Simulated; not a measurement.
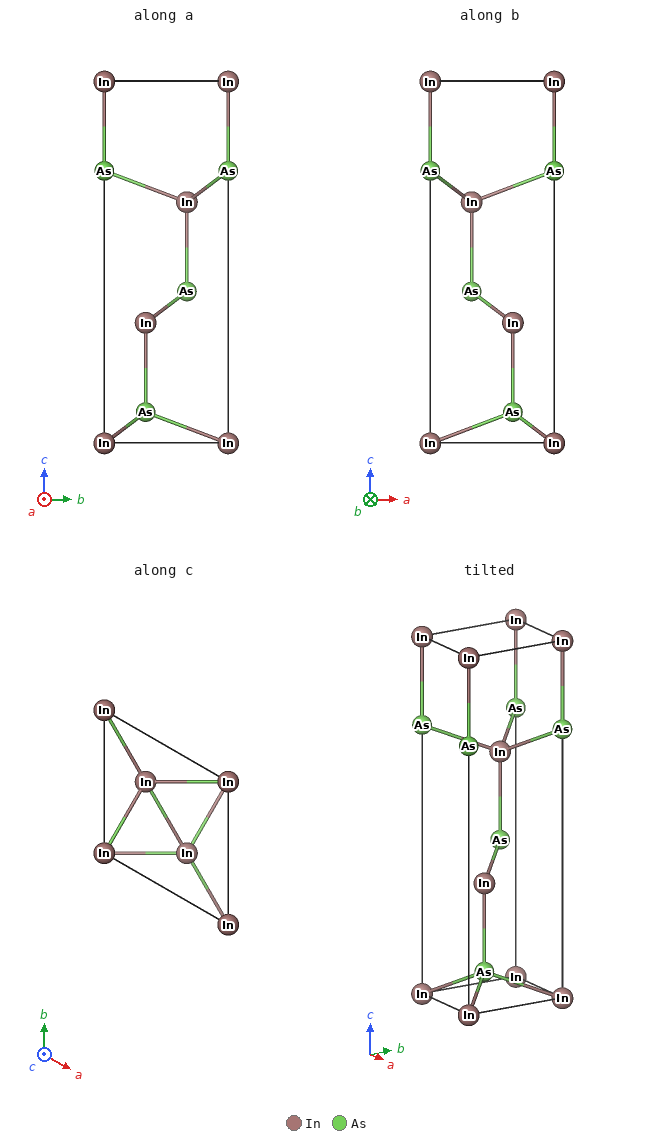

Ball-and-stick drawing of the structure, looking along the a axis, along the b axis, along the c axis and slightly off an axis. The conventional unit cell is outlined; an atom on or near a face, edge or corner is repeated at each equivalent position.

Lattice parameters: a = 4.3198 Å, b = 4.3198 Å, c = 10.9295 Å, α = 90.000°, β = 90.000°, γ = 120.000°.

Give the atomic positions as a CIF in P1 with every atom of the cell, with free fractional coordinates to two decimals.

```cif
data_structure
_symmetry_space_group_name_H-M 'P 1'
_symmetry_Int_Tables_number 1
_cell_length_a 4.3198
_cell_length_b 4.3198
_cell_length_c 10.9295
_cell_angle_alpha 90.000
_cell_angle_beta 90.000
_cell_angle_gamma 120.000
_cell_volume 176.63
loop_
_atom_site_label
_atom_site_type_symbol
_atom_site_fract_x
_atom_site_fract_y
_atom_site_fract_z
_atom_site_occupancy
In1 In 0.6667 0.3333 0.33 1
As1 As 0.6667 0.3333 0.08 1
In2 In 0.3333 0.6667 0.67 1
As2 As 0.3333 0.6667 0.42 1
In3 In 0.00 0.00 0.00 1
As3 As 0.00 0.00 0.75 1
```

The initial geometry was a structure type filled with these elements by a generator (whether the compound takes this form wasn't checked). The cell was then strained or its atoms displaced on purpose. It was run through an electronic-structure code as a DFT input.

The r2SCAN single point behind this (2 atoms in its input) needed 6.2 s (wall time) on 4 threads (processor not recorded). Command: `dft run input.yaml --threads 4 --pin off --max-ram 3686MiB --backend cpu --events-out ev --progress --plain --runs-dir out`. The program was a development build.
